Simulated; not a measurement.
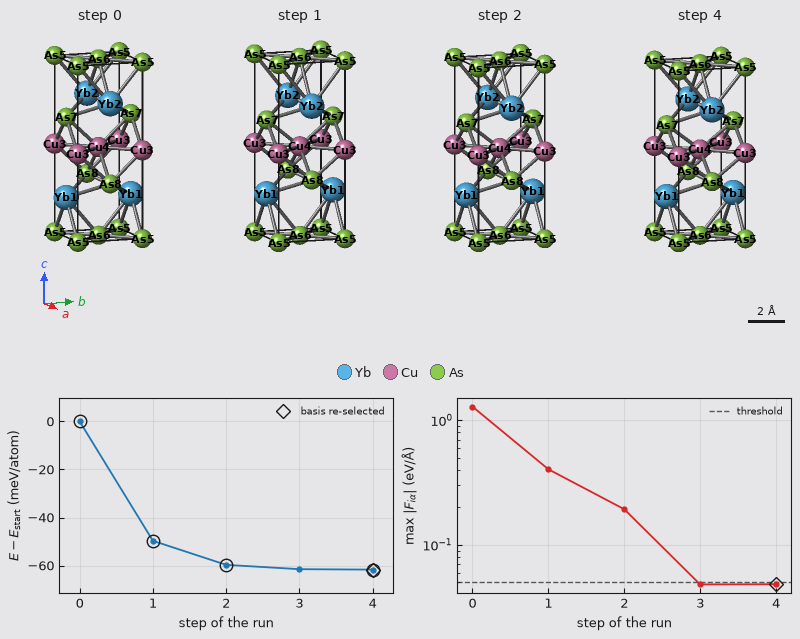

Frames of a relaxation of crystalline YbCuAs₂ (a generated structure, set up in P4/nmm) (coarse preliminary run), marked on the history of the run. The picture is a ball-and-stick view of the cell of the calculation, seen slightly off an axis.

Computed with DFT PBE, scalar-relativistic, plane waves, PAW.

Input
```yaml
crystal:
  lattice:
    - [3.82018755, 0.0, 0.0]
    - [0.0, 3.82018755, 0.0]
    - [0.0, 0.0, 9.9531193]
  atoms:
    - { symbol: Yb, position: [0.5, 0.0, 0.2246] }
    - { symbol: Yb, position: [0.0, 0.5, 0.7754] }
    - { symbol: Cu, position: [0.0, 0.0, 0.5] }
    - { symbol: Cu, position: [0.5, 0.5, 0.5] }
    - { symbol: As, position: [0.0, 0.0, 0.0] }
    - { symbol: As, position: [0.5, 0.5, 0.0] }
    - { symbol: As, position: [0.5, 0.0, 0.6793] }
    - { symbol: As, position: [0.0, 0.5, 0.3207] }
basis:
  ecutwfc: 420
kpoints:
  mp_grid: { grid: [6, 6, 2] }
hamiltonian:
  xc: pbe
scf:
  occupations: { method: gaussian, width: 0.1 }
output:
  forces: true
  stress: true
  eigenvalues: true
relax:
  adjacent_minimum: "off"
  f_tol: 0.05
  max_steps: 80
  cell: { stress_tol: 0.5 }
```

Command:
```bash
dft run input.yaml --threads 8 --pin off --max-ram 14336MiB --backend cpu --events-out ev --progress --plain --runs-dir out
```

> Describe the path.

The largest moves relative to the cell, 0.23 Å, are those of As7 and As8. As8 goes along +c. Largest moves by element: As 0.23 Å, Yb 0.12 Å. Cu stays in place. Cell: a = b 3.820 → 3.947 Å (+3.3 %), c 9.953 → 9.686 Å (−2.7 %). Volume +3.9 %. Among the contacts that change: Cu3–As7 2.614 → 2.484 Å, Yb1–As8 2.866 → 2.976 Å, Yb1–As5 2.940 → 3.031 Å, As5–As6 2.701 → 2.791 Å. The space group stays P4/nmm (No. 129). Over 3 accepted moves (4 points after the start) the energy falls by 61.7 meV per atom. Largest force component: 1.3 eV/Å at the start, 0.048 eV/Å at the end. Pressure: 2.26 GPa at the start and −0.02 GPa at the end. At 1 point the geometry stayed and the basis and grid were re-selected for the new cell (energy shift of 0.2 meV per atom at most each time). Cost: 18 s on 8 threads of Arm Neoverse V1, on a shared host, peak memory 1 GiB. From step 0 to 1: Yb and As atoms move most (0.20 Å), volume +6.7 %, energy −49.7 meV per atom. From step 1 to 2: As atoms move most (0.03 Å), volume −2.4 %, energy −10.0 meV per atom. From step 2 to 4: Yb atoms move most (0.03 Å), volume −0.3 %, energy −2.0 meV per atom.

```
step  E − E(0), meV/atom  largest force component, eV/Å  pressure, GPa  volume, Å³/atom                      note
   0                0.00                         1.2846           2.26           18.157                          
   1              -49.70                         0.4040          -1.95           19.376                          
   2              -59.70                         0.1931          -0.07           18.913                          
   3              -61.51                         0.0481          -0.03           18.864                          
   4              -61.69                         0.0483          -0.02           18.864  same geometry, new basis
```

Limits of the set-up: 4f states are treated without a Hubbard U.
